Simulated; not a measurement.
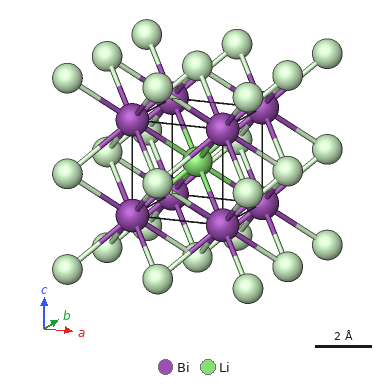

An orthographic ball-and-stick view of the structure, slightly off an axis. One simulation cell is framed, with atoms on its boundary repeated. Bonded atoms from the next cells complete the picture, in fainter colours.

The numbers come from DFT, PAW plane waves, LDA, spin-orbit, using an energy cutoff of 420 eV, 9×9×9 k-mesh, Fermi-Dirac smearing of 0.025 eV, no moments seeded, so the run stays non-magnetic, spinor wavefunctions.

Q: What charge does Bader's analysis assign to each element?

A: Li +0.84 e; Bi -0.84 e.

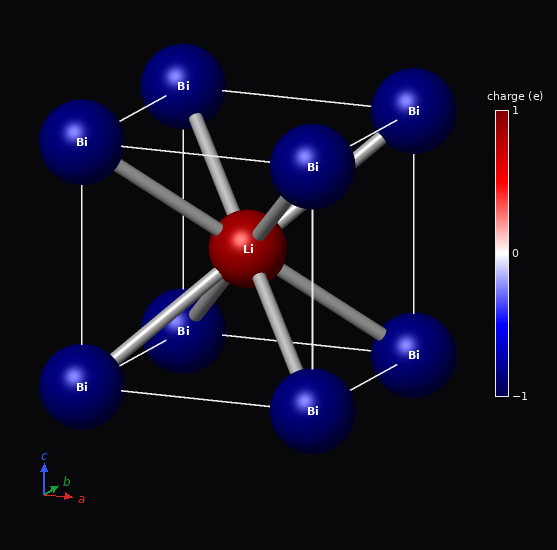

The atoms coloured by those charges.

Origin of the cell: a generated cell, made by putting these elements into a known structure type (the compound may or may not exist in this form). The atoms were relaxed in a fixed cell with DFT, PAW plane waves, LDA, spin-orbit.

The run behind this (2 atoms in its input) needed 8.6 s of wall time on 2 threads of Arm Neoverse V2. Command: `dft run input.yaml --threads 2 --pin off --max-ram 3584MiB --backend cpu --events-out ev --progress --plain --runs-dir out`. The host was shared with other jobs. The program was a development build.
